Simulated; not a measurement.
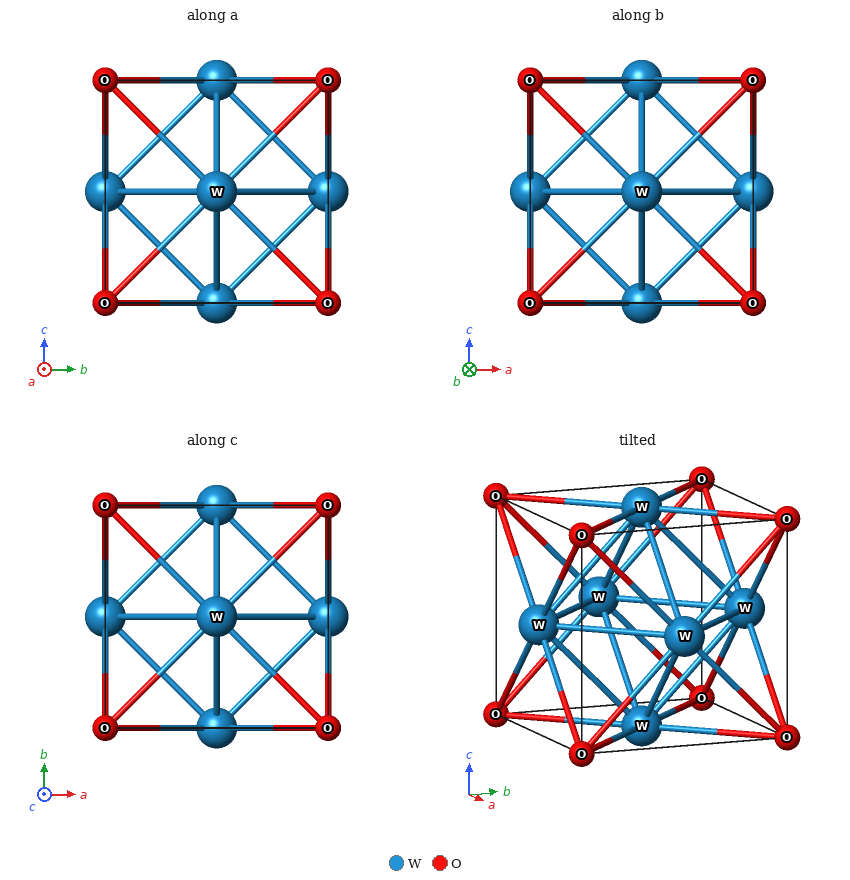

Shown here is a ball-and-stick view of the crystal, taken along the a axis, along the b axis, along the c axis and slightly off an axis. The wireframe shows the conventional unit cell.

Lattice parameters: a = 3.8879 Å, b = 3.8879 Å, c = 3.8879 Å, α = 90.000°, β = 90.000°, γ = 90.000°.

Write down what is shown as a CIF in P1 with every atom of the cell.

Answer.
```cif
data_structure
_symmetry_space_group_name_H-M 'P 1'
_symmetry_Int_Tables_number 1
_cell_length_a 3.8879
_cell_length_b 3.8879
_cell_length_c 3.8879
_cell_angle_alpha 90.000
_cell_angle_beta 90.000
_cell_angle_gamma 90.000
_cell_volume 58.77
loop_
_atom_site_label
_atom_site_type_symbol
_atom_site_fract_x
_atom_site_fract_y
_atom_site_fract_z
_atom_site_occupancy
W1 W 0.0000 0.5000 0.5000 1
W2 W 0.5000 0.0000 0.5000 1
W3 W 0.5000 0.5000 0.0000 1
O1 O 0.0000 0.0000 0.0000 1
```

The structure was taken from a structure type filled with these elements by a generator (whether the compound takes this form wasn't checked). The picture shows the end point of a geometry optimisation with the program, DFT PBE, scalar-relativistic, plane waves, PAW.

The PBE cell relaxation behind this (4 atoms in its input) took 35 s (wall time) on one thread of Arm Neoverse V1, with a peak memory of 0.39 GiB. Launch command: `dft run input.yaml --threads 1 --pin off --max-ram 2560MiB --backend cpu --events-out ev --progress --plain --runs-dir out`. The host was shared, so the time is rough. The program was a development build.
